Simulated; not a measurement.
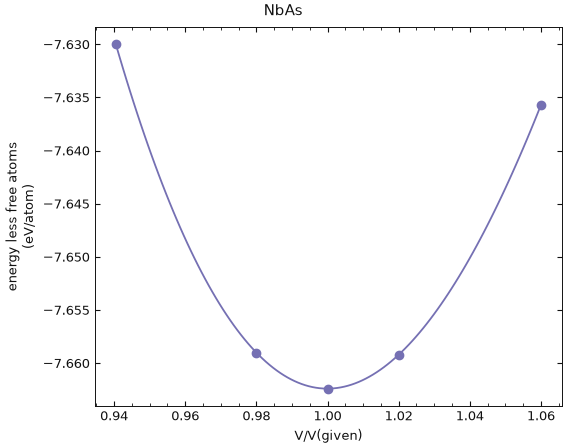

The plot gives the computed energy less free atoms against V/V(given) for NbAs, space group Fm-3m (No. 225) (cell built by us, not taken from a database).

The given structure:
```
Nb As
1.0
     0.00000    2.63760    2.63760
     2.63760    0.00000    2.63760
     2.63760    2.63760    0.00000
Nb As
1 1
Direct
  0.00000 0.00000 0.00000
  0.50000 0.50000 0.50000
```

Calculation: periodic Kohn-Sham DFT of a crystal at fixed atoms, scaled to the stated factor times the given cell; pressure positive in compression, energy less spherical unpolarised free atoms. Level: PBE.

method all-electron LAPW; relativity scalar; k mesh 11×11×11; occupations Fermi–Dirac; smearing width 0.05 eV; basis error target 0.25 (meV/atom); nucleus Gaussian.

V(given) is 18.35 Å³/atom.

From this curve and the settings, what does the calculation give for the pressure at the same points?

The pressure falls from 10.1 GPa at V/V(given) 0.941 to −7.4 GPa at 1.060, and changes sign near 1.000.

```csv
V/V(given),pressure (GPa)
0.941,10.1
0.980,3.0
1.000,0.0
1.020,-2.7
1.060,-7.4
```

Time and hardware: 5 timed runs behind this (inputs of 2 atoms) took 37 to 74 s of wall time each (median 39 s), on one thread of Arm Neoverse N1. Launch command: `dft run input.yaml --threads 1 --pin off --max-ram 2048MiB --backend cpu --events-out ev --progress --plain --runs-dir out`. The hosts were shared with other jobs. The program was a development build.
